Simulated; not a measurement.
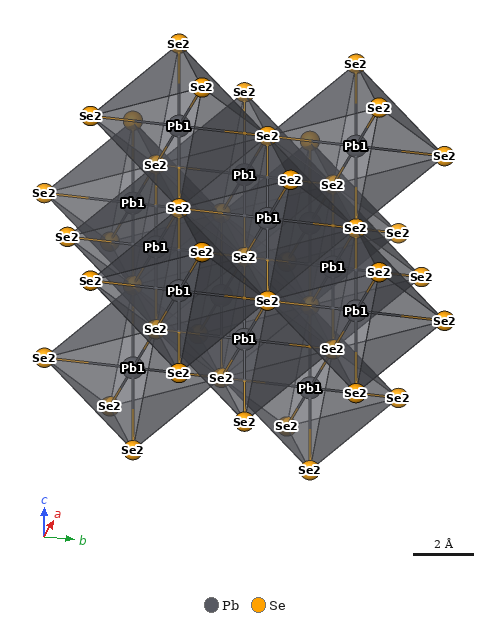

**Figure 1.** The structure (polyhedral view of the cell 4 times as large as that of the calculation, set on its symmetry axes, seen at an oblique angle; polyhedra are completed across the faces of the cell; atoms are numbered from 1 in the order of the input).

# PbSe: a failed or faulty run and its cure

System: PbSe (Fm-3m, 2 atoms in the cell).
Method of run 1: DFT, PBEsol, plane waves, PAW, no spin polarisation.

The structure was built on a prototype by a generator. Some settings of this run were made unusual or wrong on purpose. The geometry comes from this level: r2SCAN. Text and figures count atoms from 1; the logs count them from 0 in places.

The input, run 1:
```yaml
crystal:
  lattice:
    - [0.0, 3.088702218, 3.088702218]
    - [3.088702218, 0.0, 3.088702218]
    - [3.088702218, 3.088702218, 0.0]
  atoms:
    - { symbol: Pb, position: [0.0, 0.0, 0.0] }
    - { symbol: Se, position: [0.5, 0.5, 0.5] }
kpoints:
  mp_grid: { grid: [1, 1, 8] }
hamiltonian:
  xc: pbesol
scf:
  occupations: { method: fixed }
  n_extra_bands: 4
output:
  forces: true
  stress: true
  eigenvalues: true
```

Launched with:
```bash
dft run input.yaml --threads 4 --pin off --max-ram 3686MiB --backend cpu --events-out ev --progress --plain --runs-dir out
```

Hardware: 4 threads of an x86-64 CPU, shared host.

Output, shortened to warnings, some set-up lines, iterations and results (run 1):
```
Warning: crystal.symmetry: narrowed to the stabiliser of the k-point mesh — unitary ops 48 → 12; excluded 36 operations that carry a point of the 1×1×8 mesh (shift [0, 0, 0]) off the mesh (the run samples exactly the mesh kpoints.mp_grid names, as under crystal.symmetry.detect: false, and its converged state has the mesh's symmetry, not the crystal's; ε∞, the Born charges and the force constants …
Basis set: ecut = 420 eV, 1139 PW (Γ), exchange–correlation on 60×60×60 points (8 copies of the dense FFT grid, shifted against one another)
Symmetry: 12 space group operations
k-points: 5 of 8
Initial density: superposition of atomic densities (neutral atoms: chi_scale 0, normalization atom), corrected by the library's trained network
[...]
SCF iter   1: F=—  HF=-17175.073499 eV  |F-HF|=—  |Δ(HF+E_count)|=         —  Δρ=3.42e-2  dr2=1.40e0  ethr=1.77e-3  ⟨swp⟩=4.4  Hψ=373  notcnv=0  defer=5
SCF iter   2: F=—  HF=-17174.783830 eV  |F-HF|=—  |Δ(HF+E_count)|=   2.90e-1  Δρ=2.06e-2  dr2=4.79e-1  ethr=1.77e-3  ⟨swp⟩=3.0  Hψ=191  notcnv=0  defer=5
SCF iter   3: F=—  HF=-17174.664257 eV  |F-HF|=—  |Δ(HF+E_count)|=   1.20e-1  Δρ=6.35e-3  dr2=4.48e-2  ethr=1.60e-3  ⟨swp⟩=2.2  Hψ=144  notcnv=0  defer=5
SCF iter   4: F=—  HF=-17174.661302 eV  |F-HF|=—  |Δ(HF+E_count)|=   2.95e-3  Δρ=2.89e-3  dr2=7.74e-3  ethr=1.49e-4  ⟨swp⟩=2.0  Hψ=137  notcnv=0  defer=6
SCF iter   5: F=—  HF=-17174.663688 eV  |F-HF|=—  |Δ(HF+E_count)|=   2.39e-3  Δρ=6.42e-4  dr2=3.48e-4  ethr=2.58e-5  ⟨swp⟩=2.4  Hψ=136  notcnv=0  defer=6
SCF iter   6: F=—  HF=-17174.663915 eV  |F-HF|=—  |Δ(HF+E_count)|=   2.26e-4  Δρ=1.03e-4  dr2=6.22e-6  ethr=1.16e-6  ⟨swp⟩=2.2  Hψ=135  notcnv=0  defer=6
SCF iter   7: F=—  HF=-17174.663922 eV  |F-HF|=—  |Δ(HF+E_count)|=   6.85e-6  Δρ=1.91e-5  dr2=3.73e-7  ethr=2.07e-8  ⟨swp⟩=2.6  Hψ=143  notcnv=0  defer=2
SCF iter   8: F=—  HF=-17174.663922 eV  |F-HF|=—  |Δ(HF+E_count)|=   9.83e-8  Δρ=1.20e-5  dr2=1.39e-7  ethr=3.33e-10  ⟨swp⟩=6.8  Hψ=483  notcnv=0
SCF iter   9: F=-17174.663922 eV  HF=-17174.663922 eV  |F-HF|=1.38e-8  |Δ(HF+E_count)|=   2.11e-8  Δρ=4.89e-6  dr2=2.69e-8  ethr=3.33e-10  ⟨swp⟩=4.0  Hψ=281  notcnv=0
SCF 1 converged in 9 iterations: F = -17174.663922 eV  dr2 = 2.69e-8
SCF converged after 9 iterations
Free energy (F): -17174.663922 eV
Harris-Foulkes:  -17174.663922 eV  (|F-HF|=1.38e-8)
Internal energy: -17174.663922 eV  (E = F + TS)
E sigma→0 (E₀):  -17174.663922 eV
Fermi energy:    8.936627 eV
--- Per-component energies (eV) ---
  E_band       = -412.103065
  E_kinetic    = 415.826528
  E_local      = -3599.916480  (includes V_loc(G=0)·N_el)
  E_nonlocal   = -241.899499
  E_hartree    = 1679.459840
  E_xc         = -324.851478
  E_vxc        = -233.790131  (∫ρ·V_xc dr)
  E_paw        = -12119.998506  (= ΣΔE_a)
  E_vpaw       = -111.238589  (= ΣTr[D̂ρ^β])
  E_aug_tail   = -0.000569  (compensation charges beyond the density's cutoff)
  E_ewald      = -2984.354324
  E_core_change = 1.070567  (= ΣΔE_core)
  E_smearing   = -0.000000  (= −TS)
  E_closure    = 0.000000  (closes the sum)
  Σ components = -17174.663922   (vs F -17174.663922, Δ=0.00e0)
--- Forces (eV/Å), atoms counted from 1 ---
  atom   1  Pb    -0.00000000     0.00000000     0.00000000
  atom   2  Se     0.00000000    -0.00000000    -0.00000000
  max |Σ_I F_I| component: 2.10e-29 eV/Å
--- Stress (GPa, compression-positive) ---
       18.365816      -7.647835       7.647835
       -7.647835      18.365816       7.647835
        7.647835       7.647835      18.365816
  P = ⅓ Tr σ = 18.3658 GPa (183.658 kbar)
```

**What should be changed in this input?**

Some settings of this run were drawn to be unusual or wrong. It converged; results that depend on the unusual settings are not reference values. Warnings of the run: the k-point mesh lowers the symmetry that the run can use.

A run of the same system that converges differs from this input as follows (lines with − go, lines with + come):
```diff
-  mp_grid: { grid: [1, 1, 8] }
+  mp_grid: { grid: [6, 6, 6] }
```

Output, shortened to warnings, some set-up lines, iterations and results (run 2):
```
Basis set: ecut = 420 eV, 1139 PW (Γ), exchange–correlation on 60×60×60 points (8 copies of the dense FFT grid, shifted against one another)
Symmetry: 48 space group operations
k-points: 16 of 216
Initial density: superposition of atomic densities (neutral atoms: chi_scale 0, normalization atom), corrected by the library's trained network
[...]
SCF iter   1: F=—  HF=-17180.209849 eV  |F-HF|=—  |Δ(HF+E_count)|=         —  Δρ=2.45e-3  dr2=7.00e-3  ethr=1.77e-3  ⟨swp⟩=4.5  Hψ=1202  notcnv=0  defer=16
SCF iter   2: F=—  HF=-17180.206810 eV  |F-HF|=—  |Δ(HF+E_count)|=   3.04e-3  Δρ=1.18e-3  dr2=1.02e-3  ethr=2.33e-5  ⟨swp⟩=2.6  Hψ=566  notcnv=0  defer=27
SCF iter   3: F=—  HF=-17180.206501 eV  |F-HF|=—  |Δ(HF+E_count)|=   3.09e-4  Δρ=3.57e-4  dr2=5.69e-5  ethr=3.41e-6  ⟨swp⟩=3.2  Hψ=584  notcnv=0  defer=26
SCF iter   4: F=—  HF=-17180.206507 eV  |F-HF|=—  |Δ(HF+E_count)|=   6.64e-6  Δρ=1.16e-4  dr2=3.87e-6  ethr=1.90e-7  ⟨swp⟩=2.9  Hψ=547  notcnv=0  defer=19
SCF iter   5: F=—  HF=-17180.206510 eV  |F-HF|=—  |Δ(HF+E_count)|=   2.67e-6  Δρ=2.66e-5  dr2=3.78e-7  ethr=1.29e-8  ⟨swp⟩=2.0  Hψ=541  notcnv=0  defer=20
SCF iter   6: F=-17180.206510 eV  HF=-17180.206510 eV  |F-HF|=2.37e-8  |Δ(HF+E_count)|=   3.08e-7  Δρ=5.94e-6  dr2=1.87e-8  ethr=3.33e-10  ⟨swp⟩=7.2  Hψ=1617  notcnv=0
SCF 1 converged in 6 iterations: F = -17180.206510 eV  dr2 = 1.87e-8
SCF converged after 6 iterations
Free energy (F): -17180.206510 eV
Harris-Foulkes:  -17180.206510 eV  (|F-HF|=2.37e-8)
Internal energy: -17180.206510 eV  (E = F + TS)
E sigma→0 (E₀):  -17180.206510 eV
Fermi energy:    8.406708 eV
--- Per-component energies (eV) ---
  E_band       = -440.320436
  E_kinetic    = 405.109010
  E_local      = -3574.959060  (includes V_loc(G=0)·N_el)
  E_nonlocal   = -240.706282
  E_hartree    = 1657.504532
  E_xc         = -322.448156
  E_vxc        = -230.782247  (∫ρ·V_xc dr)
  E_paw        = -12121.422225  (= ΣΔE_a)
  E_vpaw       = -113.998082  (= ΣTr[D̂ρ^β])
  E_aug_tail   = -0.000571  (compensation charges beyond the density's cutoff)
  E_ewald      = -2984.354324
  E_core_change = 1.070567  (= ΣΔE_core)
  E_smearing   = -0.000000  (= −TS)
  E_closure    = 0.000000  (closes the sum)
  Σ components = -17180.206510   (vs F -17180.206510, Δ=0.00e0)
--- Forces (eV/Å), atoms counted from 1 ---
  atom   1  Pb    -0.00000000     0.00000000    -0.00000000
  atom   2  Se     0.00000000    -0.00000000    -0.00000000
  max |Σ_I F_I| component: 1.80e-29 eV/Å
--- Stress (GPa, compression-positive) ---
       -1.854648      -0.000000       0.000000
       -0.000000      -1.854648      -0.000000
       -0.000000       0.000000      -1.854648
  P = ⅓ Tr σ = -1.8546 GPa (-18.546 kbar)
```

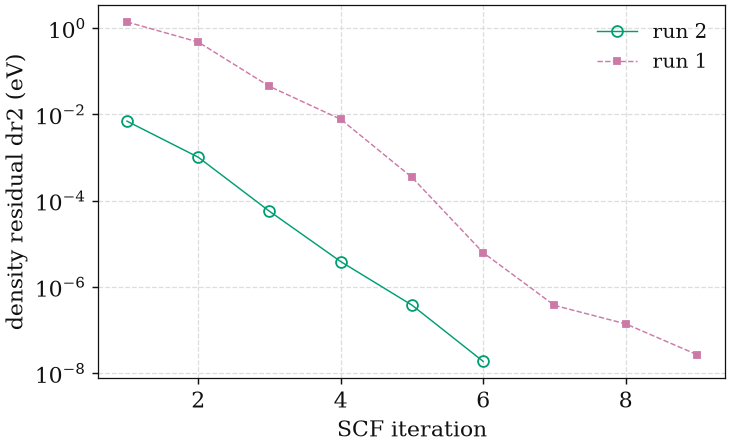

**Figure 2.** Convergence of the two runs: density residual dr2 against the SCF iteration. Run 2 takes 6 iterations in all, and run 1 takes 9.

The two runs side by side:

```tsv
quantity	run 1	run 2
outcome	converged	converged
free energy per atom (eV)	−8587.3320	−8590.1033
gap on the mesh (eV)	0.02	0.29
pressure (GPa)	18.37	−1.85
largest force (eV/Å)	0.000	0.000
SCF iterations	9	6
irreducible k-points	5	16
plane waves at Γ	1139	1139
wall time (shared host)	1.4 s	1.4 s
```

The free energy of run 2 is 2771.3 meV per atom lower, which measures how much it depends on this numerical setting. The gap on the mesh goes from 0.02 to 0.29 eV. The pressure goes from 18.37 to −1.85 GPa. The SCF takes 6 iterations against 9. The irreducible k-points go from 5 to 16.

Notes on run 2: Spin–orbit coupling is left out, which matters for Pb.
